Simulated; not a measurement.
Ge

Input file:

```
crystal:
  lattice:
    - [-1.60842, 1.60842, 1.87318]
    - [1.60842, -1.60842, 1.87318]
    - [1.60842, 1.60842, -1.87318]
  atoms:
    - { symbol: Ge, position: [0.5, 0.5, 0.0] }
hamiltonian:
  xc: pbesol
  pseudopotentials: { kind: paw }
  dispersion: d3bj
kpoints:
  mp_grid: { grid: [12, 12, 12] }
scf:
  occupations: { method: fermi_dirac, width: 0.05 }
output:
  forces: true
  stress: true
  eigenvalues: true
  write_density: true
  write_potential: true
  elf: true
  volumetric_format: npy
relax:
  f_tol: 0.01
  max_steps: 40
  cell: { stress_tol: 0.05 }
```

Launched as:

```sh
dft run input.yaml --threads 2 --pin off --max-ram 5632MiB --backend cpu --events-out ev --progress --plain --runs-dir out
```

Below, planes, directions and counts refer to the conventional cell (a = 3.26 Å, b = 3.26 Å, c = 3.26 Å, α = 90.00°, β = 90.00°, γ = 90.00°).

The fields are those of the run's last geometry, not of the input's.

Space group Im-3m (the run itself found I4/mmm); a generated structure, not necessarily the stable one.

These are results of an electronic-structure code, Kohn-Sham DFT of a periodic cell, PBEsol with D3(BJ), built-in PAW, not measurements.

### What can the converged valence pseudo-density and electron localisation function tell about the bonding?

Ge–Ge (2.83 Å): the density is about 0.21 e/Å³ at the midpoint; the ELF is about 0.40 at the midpoint.

### Does the calculation give a band gap?

It is gapless in this calculation (a metal or semimetal).

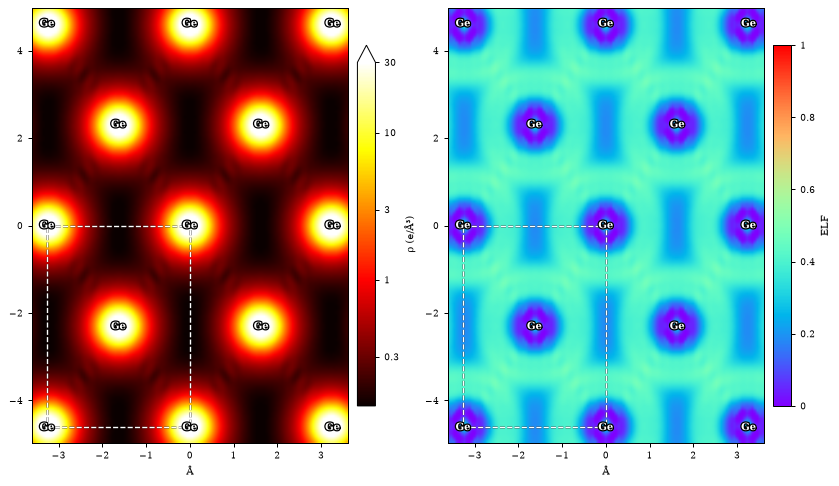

Computed valence pseudo-density and electron localisation function on the (110) plane of the conventional cell, in this order. 

Core electrons are frozen (PAW), and the valence fields are smoothed inside the atomic spheres.

The PBEsol+D3(BJ) cell relaxation behind this took 5.9 s (wall time) on 2 threads of Intel Xeon 6975P-C (Granite Rapids), with a peak memory of 0.39 GiB. The host was shared with other jobs. The program was a development build.
